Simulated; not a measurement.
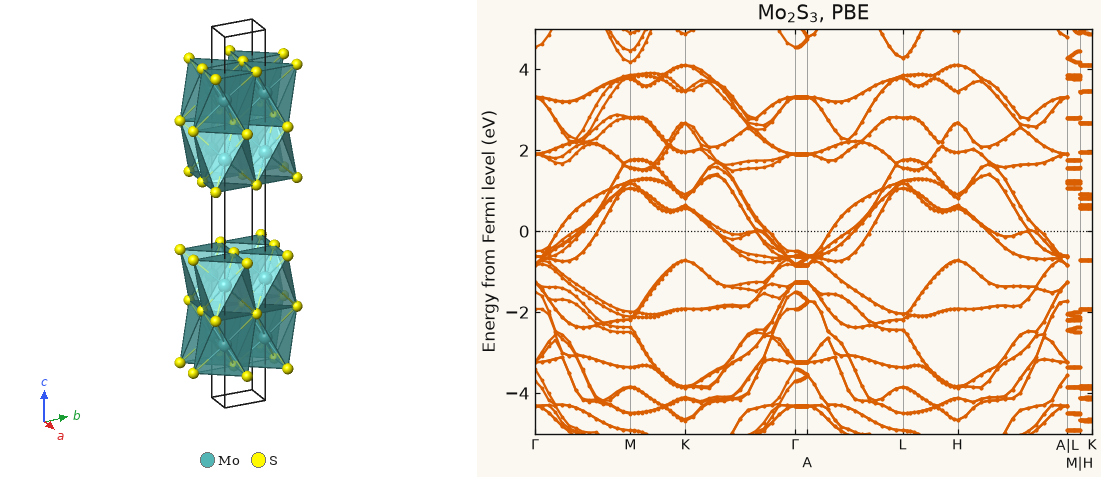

Band structure, beside the structure. Energies are counted from the Fermi level.

System: Mo₂S₃, space group P6_3/mmc (No. 194), 10 atoms in the cell.

Method: DFT PBE, scalar-relativistic, plane waves, PAW, no spin polarisation, 12×12×2 k mesh, 420 eV cutoff, Gaussian smearing of 0.1 eV.

Metal, semiconductor or insulator?

Answer. A metal: 8 bands cross the Fermi level along this path.

Which levels at Γ lie nearest to the Fermi level?

Answer. At Γ the nearest levels lie 0.49 eV below and 1.90 eV above the Fermi level.

On which lines of the path do bands cross the Fermi level?

Answer. Bands cross the Fermi level on Γ–M, K–Γ, A–L and H–A, and not on M–K, Γ–A, L–H, L–M and H–K.

The structure is an invented one, so it need not be a known or stable phase.

The PBE single point behind this (10 atoms in its input) took 5.2 min of wall time on one thread of Arm Neoverse N1, with a peak memory of 1.1 GiB. The host was shared, and the program was a development build.
